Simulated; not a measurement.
**GaCuSe₂: density, localisation and related maps**

```
Cu Ga Se
1.0
     3.70085    0.00000    0.00000
    -1.85043    3.20503    0.00000
     0.00000    0.00000   18.13406
Cu Ga Se
3 3 6
Direct
  0.00000 0.00000 0.00000
  0.66667 0.33333 0.33333
  0.33333 0.66667 0.66667
  0.33333 0.66667 0.16667
  0.00000 0.00000 0.50000
  0.66667 0.33333 0.83333
  0.00000 0.00000 0.25165
  0.66667 0.33333 0.58498
  0.33333 0.66667 0.91832
  0.66667 0.33333 0.08168
  0.33333 0.66667 0.41502
  0.00000 0.00000 0.74835
```

Space group R-3m; started from the I-III-VI2 or I-V-VI2 ordering on rocksalt lattice prototype, which need not be the ambient phase; computed without spin polarisation.

Method: DFT, r2SCAN+rVV10, plane waves, PAW.

The density is the valence pseudo-density of a PAW calculation; it isn't the true density close to the nuclei.

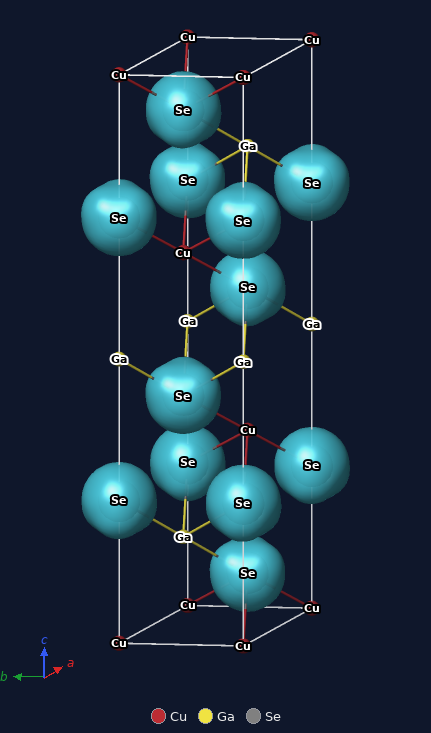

Figure 1. Isosurface of the ELF at 0.7 (cyan), seen at an oblique angle. Only the valence region is drawn (cores and ρ < 0.01 e/Å³ removed). Sticks mark near contacts.

Where are the electrons localised?

Answer. At this value the surface marks out six regions wrapped around Se (the valence shell of each), counted in one cell of 12 atoms. Regions shared between cells count once. Profiles from the grid: Cu–Se (2.60 Å): the ELF is about 0.45 at the midpoint. Ga–Se (2.63 Å): the ELF is about 0.65 at the midpoint.

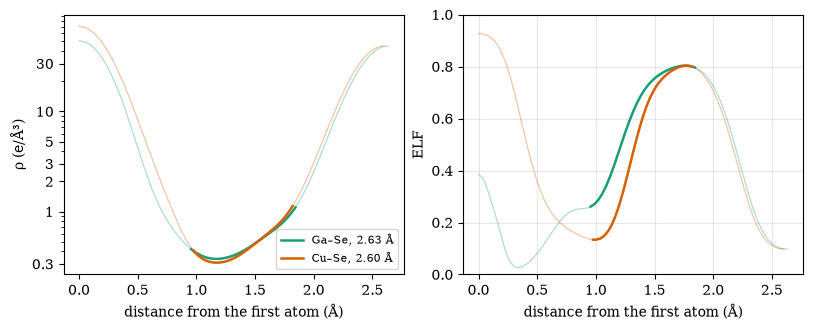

Figure 2. Valence pseudo-density and electron localisation function along straight lines between neighbouring atoms. Thin, pale parts lie inside the atomic spheres.

Compare the contacts.

Answer. Ga–Se (2.63 Å): ρ at the midpoint is about 0.36 e/Å³; the ELF is about 0.65 at the midpoint.
Cu–Se (2.60 Å): ρ is about 0.33 e/Å³ halfway; the ELF is about 0.45 at the midpoint.

Timing: the r2SCAN+rVV10 single point behind this (4 atoms in its input) took 13 s (wall time) on 2 threads of AMD EPYC 9R45 (Zen 5), with a peak memory of 0.98 GiB. Launch command: `dft run input.yaml --threads 2 --pin off --max-ram 2211MiB --backend cpu --events-out ev --progress --plain --runs-dir out`. The host was shared with other jobs. The program was a development build.
